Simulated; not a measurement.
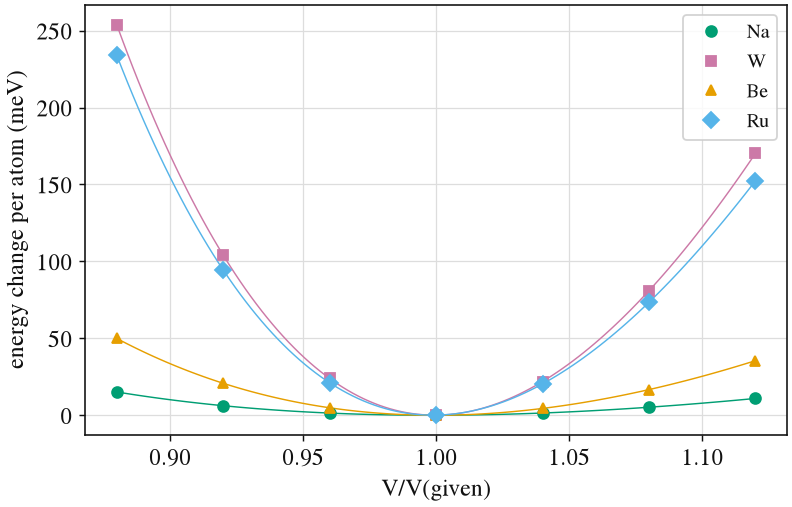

The figure shows the energy change per atom against V/V(given), with one curve for each element, for Be, Na, Ru and W (all in space group P6/mmm (No. 191)).

How it was computed, with an electronic-structure code: plane-wave DFT, scalar-relativistic PAW made under PBE with cores redone for the functional, no dispersion; the given relaxed cell is scaled uniformly, energy at zero smearing counts from the unscaled cell, pressure at the given Fermi-Dirac smearing is positive in compression. Level: PBE, no spin polarisation.

- wave cutoff: 420 eV
- smearing width: 0.1 eV

Settings that differ: Na: k mesh 7×7×10; W: k mesh 9×9×14; Be: k mesh 11×11×16; Ru: k mesh 10×10×13; V(given) differs: Na 37.32 Å³/atom, W 16.55 Å³/atom, Be 8.07 Å³/atom, Ru 14.12 Å³/atom.

The numbers behind the figure:

Na:
```tsv
V/V(given)	energy change per atom (meV)
0.88	15.12
0.92	6.19
0.96	1.39
1.00	0.00
1.04	1.43
1.08	5.19
1.12	10.90
```

W:
```tsv
V/V(given)	energy change per atom (meV)
0.88	254
0.92	104
0.96	24
1.00	0
1.04	22
1.08	81
1.12	170
```

Be:
```tsv
V/V(given)	energy change per atom (meV)
0.88	49.94
0.92	20.76
0.96	4.84
1.00	0.00
1.04	4.41
1.08	16.64
1.12	35.46
```

Ru:
```tsv
V/V(given)	energy change per atom (meV)
0.88	234
0.92	95
0.96	21
1.00	0
1.04	20
1.08	73
1.12	152
```

Timing: 28 timed runs behind this (PBE equation of state; inputs of 3 atoms) took 2.8 to 17 s of wall time each (median 6.7 s), on one thread of Intel Xeon Platinum 8259CL (Skylake/Cascade Lake). Launch command: `dft run input.yaml --threads 1 --pin off --max-ram 3584MiB --backend cpu --events-out ev --progress --plain --runs-dir out`. The hosts were shared, and the program was a development build.
